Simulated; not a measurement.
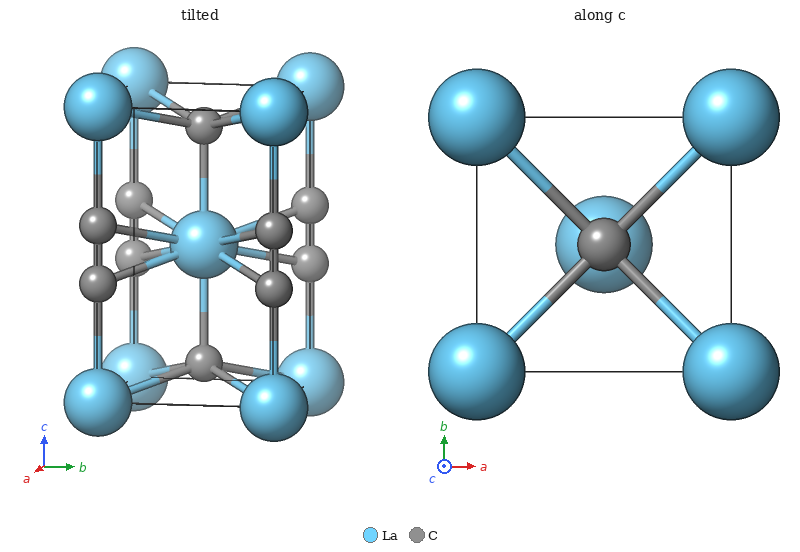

A ball-and-stick rendering, viewed slightly off an axis and along the c axis. The lines enclose the conventional unit cell; boundary atoms appear with their images.

LaC$_{2}$, space group I4/mmm (No. 139), a = 3.953 Å, b = 3.953 Å, c = 6.571 Å, α = 90.00°, β = 90.00°, γ = 90.00°. It derives from a structure type known for this compound. Earlier steps of the study may have refined or changed the cell and positions. It was run through an electronic-structure code as a DFT input.

This one geometry was computed with an electronic-structure code (DFT, plane waves, PAW) at four levels of theory: PBEsol, r2SCAN, LDA and PBE with spin-orbit coupling.

Q: Which level gives the highest pressure at this volume, and what does that say about its equilibrium volume?

A: Highest: r2SCAN (-0.4 GPa) and PBE with spin-orbit coupling (0.0 GPa), which points to the largest equilibrium volume. Lowest, with the smallest volume: LDA (-6.0 GPa). Levels within 0.5 GPa of each other can't be told apart.

Q: How does the band gap change with the level of theory?

A: All levels give a metal.

Q: Collect the results in a table.

A:
| level | cutoff (eV) | k-mesh of the run's cell | gap (eV) | pressure (GPa) |
| --- | --- | --- | --- | --- |
| PBEsol | 420 | 12×12×12 | metal | -3.3 |
| r2SCAN | 500 | 12×12×12 | metal | -0.4 |
| LDA | 420 | 12×12×12 | metal | -6.0 |
| PBE with spin-orbit coupling | 420 | 12×12×12 | metal | 0.0 |

Gaps are taken on the k-mesh, the band path or extra points of each run.

Wall times with 3 atoms in the input: PBEsol single point, 4.9 s; LDA single point, 5.5 s; r2SCAN single point, 13 s; PBE single point with spin-orbit coupling, 33 s. They ran on 2 threads of Intel Xeon Platinum 8175M (Skylake/Cascade Lake). Launch command: `dft run input.yaml --threads 2 --pin off --max-ram 3072MiB --backend cpu --events-out ev --progress --plain --runs-dir out`. Each time covers all that its run computed. The hosts were shared, so the times are rough. The program was a development build.
